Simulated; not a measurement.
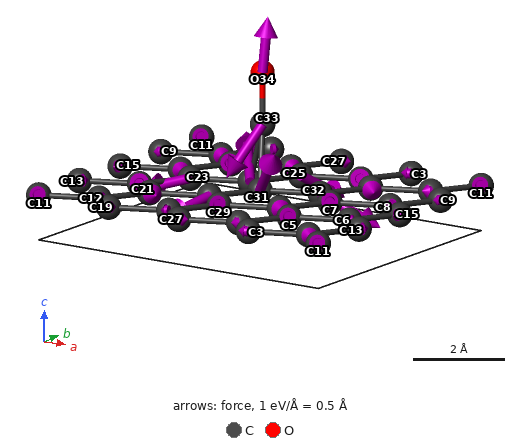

Starting geometry of a slab of composition C$_{33}$O with the computed forces as purple arrows. The picture is a ball-and-stick view of the cell of the calculation, outlined in the plane, without the vacuum (origin shifted), seen slightly off an axis.

It is CO on graphene monolayer, set down by a guess. The run was meant to prepare an end point of a later path (molecule hop) calculation, from a guessed geometry; whether the relaxed structure still is that end point isn't judged here.

Computed with DFT PBE-D3(BJ), scalar-relativistic, plane waves, PAW. (plane-wave cutoff 420 eV; k-point mesh 2 × 2 × 1; occupations gaussian; smearing width 0.05 eV; no spin polarisation; atoms relaxed in a fixed cell; force threshold 0.03 eV/Å; at most 60 steps)

What follows when this structure is relaxed?

Answer. It isn't relaxed: the largest force vector, on C atoms, is 3.44 eV/Å. The final displacements follow the starting forces only in part (cosine between the two patterns 0.31). The energy falls by 1.353 eV per cell of the calculation in 10 accepted moves (13 points after the start). The largest force component goes from 2.7 to 0.022 eV/Å. The line search rejected the trial steps at points 4, 6 of the run, counted from 0. 1 step only repeated the SCF at the same geometry. The largest move relative to the structure's centre is that of a C atom, 0.47 Å at 13° to the normal (+c side). Largest moves by element: C 0.47 Å, O 0.38 Å. The lattice vectors keep their values. Some distances before and after: C–C 1.424 → 1.638 Å, C–C 1.566 → 1.470 Å, C–C 1.539 → 1.469 Å, C–C 1.424 → 1.465 Å. Among the angles between lasting bonds that change: C–C–C 97.5° → 116.4°, C–C–C 98.5° → 116.2°, C–C–C 108.2° → 116.2°. Cost: 3.4 min on 2 threads of Arm Neoverse V1, on a shared host, peak memory 1.8 GiB.
